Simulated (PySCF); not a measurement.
C3H3N2 (SMILES c1cn[n-]c1) (charge −1)

The calculation's input:

```
{"job": {"kind": "sp", "xc": "PBE0", "basis": "ma-def2-TZVP", "d3": "d3bj", "grid": 2}, "charge": -1, "multiplicity": 1}
C      0.185200     1.021089     0.086545
C      1.228835     0.099761    -0.106768
N      0.744295    -1.150612    -0.204387
N     -0.592098    -1.095673    -0.082757
C     -0.947655     0.189237     0.091640
H      0.240395     2.104575     0.203162
H      2.304919     0.286561    -0.179327
H     -2.000271     0.463456     0.213689
```

Command:

```sh
OMP_NUM_THREADS=1 python redox_run.py task.json out
```

Geometry: PBE0-D3(BJ)/ma-def2-SVP.

These are results of DFT single point, gas phase, functional PBE0 in PySCF, not measurements.

Predict the electron density and electron localisation function between the atoms.

N–N (1.34 Å): the density is about 2.6 e/Å³ at the midpoint; the ELF peaks at about 0.90 between the atoms: localised, covalent bonding.
C–N (1.34 Å): ρ at the midpoint is about 2.5 e/Å³; the ELF peaks at about 0.90 between the atoms (a covalent bond).
C–C (1.41 Å): ρ at the midpoint is about 2 e/Å³; the ELF peaks at about 0.95 between the atoms: a covalent bond.
C–H (1.09 Å): the density is about 1.9 e/Å³ at the midpoint; the ELF climbs to about 1 towards the hydrogen, as it does in any bond to H (a covalent bond by its length).

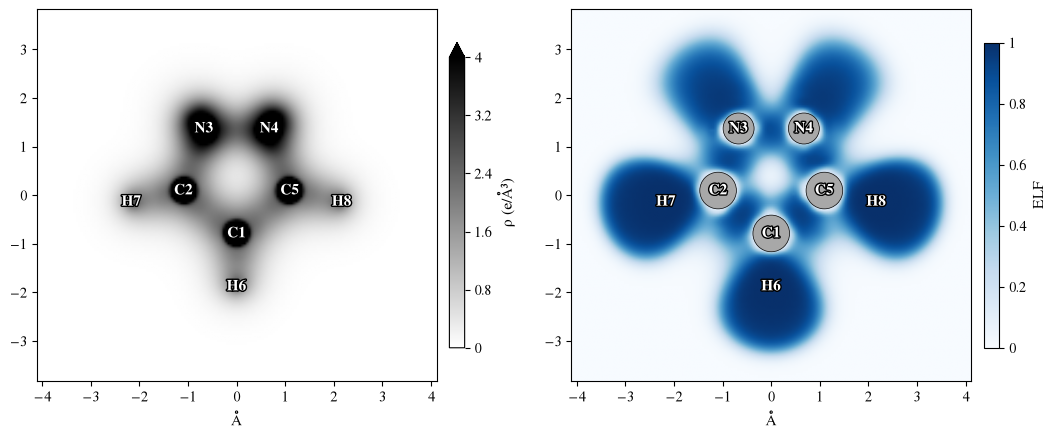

Computed electron density and electron localisation function on the molecular plane, in this order. Grey discs cover the atomic cores in the ELF map. 

Run time: the PySCF run behind this (8 atoms in its input) needed 7.8 s (wall time) on one thread of Arm Neoverse V1, with a peak memory of 0.58 GiB. The host was shared with other jobs.
